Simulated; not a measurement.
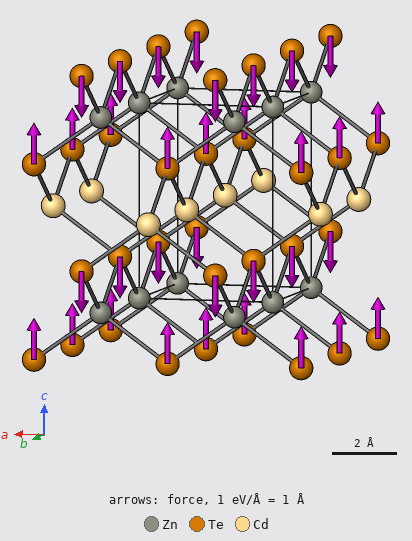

Starting geometry of solid ZnCdTe2 (a generated structure, set up in P-4m2) with the computed forces as purple arrows. Style: ball-and-stick. Shown: the cell of the calculation, repeated 1 × 2 × 1 with one cell outlined, from a free direction.

Method: DFT, PBE, plane waves, PAW.

Input file:
```yaml
crystal:
  lattice:
    - [4.3622146333, 0.0, 0.0]
    - [0.0, 4.3622146333, 0.0]
    - [0.0, 0.0, 6.1691030963]
  atoms:
    - { symbol: Zn, position: [0.0, 0.0, 0.0] }
    - { symbol: Te, position: [0.0, 0.5, 0.25] }
    - { symbol: Cd, position: [0.5, 0.5, 0.5] }
    - { symbol: Te, position: [0.5, 0.0, 0.75] }
kpoints:
  mp_grid: { grid: [6, 6, 4] }
hamiltonian:
  xc: pbe
scf:
  occupations: { method: fermi_dirac, width: 0.02 }
relax:
  f_tol: 0.005
  cell: {}
```

Run as
```bash
dft run input.yaml --threads 2 --pin off --max-ram 2211MiB --backend cpu --events-out ev --progress --plain --runs-dir out
```

What follows when this structure is relaxed?

It isn't relaxed: the largest force vector, on Te atoms, is 1.33 eV/Å. The atoms end up moving mostly along the starting forces (cosine between the two patterns 1.00). The largest moves relative to the cell, 0.13 Å, are those of Te2 and Te4. Te4 goes along +c. Cd and Zn stay in place. The drawn cell changes as follows: a = b 4.362 → 4.513 Å (+3.5 %), c 6.169 → 6.433 Å (+4.3 %); the volume changes by +11.6 %. Among the contacts that change: Cd3–Te4 2.671 → 2.847 Å, Zn1–Te2 2.671 → 2.699 Å. Among the angles between lasting bonds that change: Cd3–Te4–Cd3 109.5° → 104.9°, Te2–Cd3–Te2 109.5° → 104.9°, Zn1–Te4–Zn1 109.5° → 113.4°. The space group stays P-4m2 (No. 115). The energy falls by 95.5 meV per atom in 4 accepted moves (5 points after the start). The largest force component goes from 1.3 to 0.0012 eV/Å. The pressure goes from 6.20 to −0.01 GPa. The SCF was repeated once at an unchanged geometry on a basis and grid sized afresh for the cell, which shifted the energy by 0.8 meV per atom at most. Cost: 30 s on 2 threads of Arm Neoverse V2, on a shared host, peak memory 0.44 GiB.
